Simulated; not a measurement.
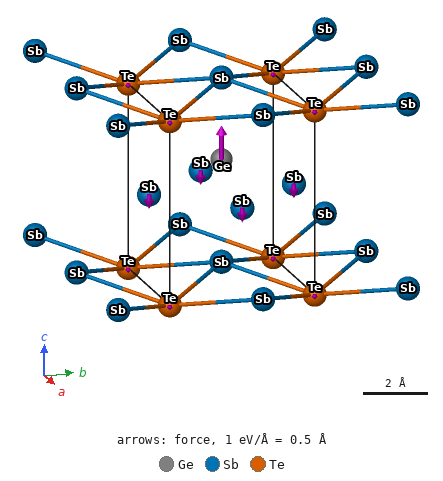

Starting geometry of solid GeSb3Te (a generated structure, set up in P4mm) (coarse preliminary run) with the computed forces as purple arrows. A ball-and-stick model of the cell of the calculation, seen slightly off an axis.

The calculation used DFT PBE, scalar-relativistic, plane waves, PAW. Settings: plane-wave cutoff 420 eV; k-point mesh 4 × 4 × 4; occupations gaussian; smearing width 0.1 eV; no spin polarisation; cell and atoms relaxed; force threshold 0.04 eV/Å; at most 70 steps.

> What follows when this structure is relaxed?

It isn't relaxed: the largest force vector, on the Ge atom, is 2.22 eV/Å. The atoms end up moving mostly along the starting forces (cosine between the two patterns 1.00). The Ge atom moves most relative to the cell: 0.54 Å along +c. By element the largest moves are Ge 0.54 Å, Sb 0.21 Å, Te 0.06 Å. Cell: a = b 4.767 → 4.297 Å (−9.9 %), c 6.032 → 8.006 Å (+32.7 %). Volume +7.9 %. Near-neighbour distances that change, for instance: Ge–Sb 2.576 → 2.971 Å, Sb–Te 3.431 → 3.156 Å, Ge–Te 3.939 → 3.697 Å. Bond angles that change, for instance: Te–Sb–Te 158.5° → 148.7°, Sb–Te–Sb 158.5° → 148.7°, Te–Sb–Te 88.0° → 85.8°. The space group stays P4mm (No. 99). Over 13 accepted moves (16 points after the start) the energy falls by 1.836 eV per cell of the calculation. The largest force component goes from 2.2 to 0.018 eV/Å. Pressure: 5.77 GPa at the start and −0.01 GPa at the end. The line search rejected the trial step at point 7 of the run, counted from 0. The SCF was repeated twice at an unchanged geometry on a basis and grid sized afresh for the cell, which shifted the energy by 0.127 eV per cell of the calculation at most.

Timing: the PBE cell relaxation behind this (5 atoms in its input) took 3.1 min of wall time on one thread of Intel Xeon at 2.7 GHz, with a peak memory of 0.46 GiB. Launch command: `dft run input.yaml --threads 1 --pin off --max-ram 2560MiB --backend cpu --events-out ev --progress --plain --runs-dir out`. The host was shared, so the time is rough. The program was a development build.
